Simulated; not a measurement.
System: antifluorite-type Be2C, space group Fm-3m (No. 225), 3 atoms in the primitive cell, relaxed with r2SCAN; cubic a = 4.321 Å. Starting point: PBE, built-in PAW set, no spin polarisation, no spin-orbit coupling, 6×6×6 k mesh, 420 eV cutoff, fixed occupations. Many-body step: G0W0 with empty bands 32, screening cutoff 80 eV and frequency treatment contour deformation.

In PBE the smallest gap over these k points is 1.17 eV, with direct gaps of 4.14 eV at Γ, 5.92 eV at X and 6.86 eV at L.

What does G0W0 give?

Answer. Over the k points that were corrected, the smallest gap goes from 1.17 eV in PBE (Γ to X) to 1.72 eV in G0W0 (Γ to X), a change of +0.55 eV (+47 %). Counted from the valence top, the lowest empty level moves by +0.94 eV at Γ, +0.55 eV at X and +0.87 eV at L; over the 8 points that were corrected the shifts run from +0.55 to +1.00 eV: a spread of 0.45 eV on a mean of 0.82 eV, so one scissor shift doesn't describe this level. Only two empty levels a point were corrected, so a higher one could drop under them. The top filled level also moves against the valence top, by −0.42 eV at X. Down to 4.8 eV under the top, the filled levels drop by about 0.09 eV more for each eV of depth, so the valence band is stretched by about 9 %.

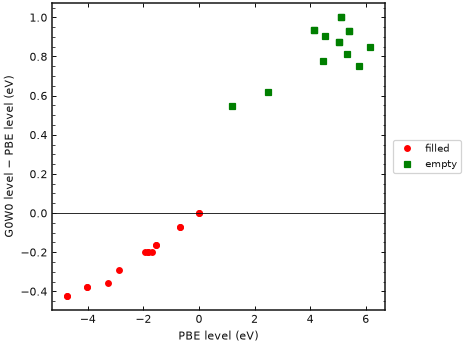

Change of each level from PBE to G0W0 against its PBE energy, both sets counted from their own valence top.

```csv
k point,PBE direct gap (eV),G0W0 direct gap (eV)
Γ,4.14,5.08
X,5.92,6.89
L,6.86,7.93
```

The k mesh is thin for GW. The cell was built by a generator and needn't be a form met in nature. Bands, cutoffs and mesh are finite, so these values aren't at the basis limit.

The run behind this (3 atoms in its input) took 3.6 s on 2 threads of Arm Neoverse V1. Launch command: `dft run input.yaml --threads 2 --pin off --max-ram 3686MiB --backend cpu --events-out ev --progress --plain --runs-dir out`. The host was shared, and the program was a development build.
